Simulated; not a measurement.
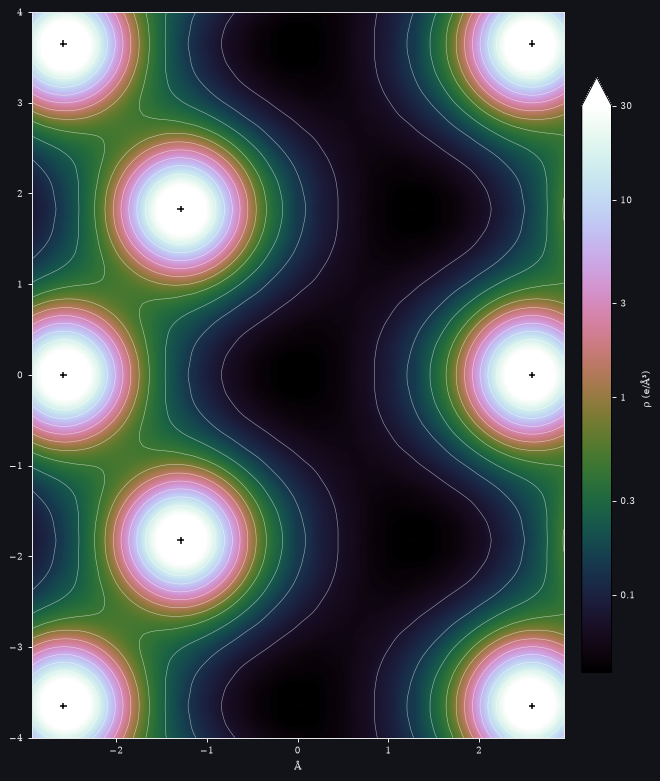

The valence electron density on a plane through atoms (crosses mark nuclei in the plane).

Computed with an electronic-structure code, DFT, RPBE, plane waves (420 eV) with PAW, scalar-relativistic.

Candidates:
A. Ni, a = 5.16 Å, b = 5.16 Å, c = 5.16 Å, α = 90.00°, β = 90.00°, γ = 90.00°. Space group Fd-3m; set up as Ni, diamond; a generated structure, not necessarily the stable one; spin-polarised.
B. C, a = 1.73 Å, b = 1.73 Å, c = 9.14 Å, α = 90.00°, β = 90.00°, γ = 120.00°. Space group P6₃/mmc; set up as C, hcp; a generated structure, not necessarily the stable one; a base cell at its own volume.

**Which candidate gave the map?**

Candidate A: Ni on the (101) plane of the conventional cell, which holds Ni. Ni–Ni (2.24 Å): ρ at the midpoint is about 0.51 e/Å³.

Timing: of two timed runs behind this (inputs of 2 atoms), the shorter took 1.2 s of wall time and the longer 11 s, on 2 threads (processor not recorded). For example: RPBE equation of state, 1.2 s. The program was a development build.
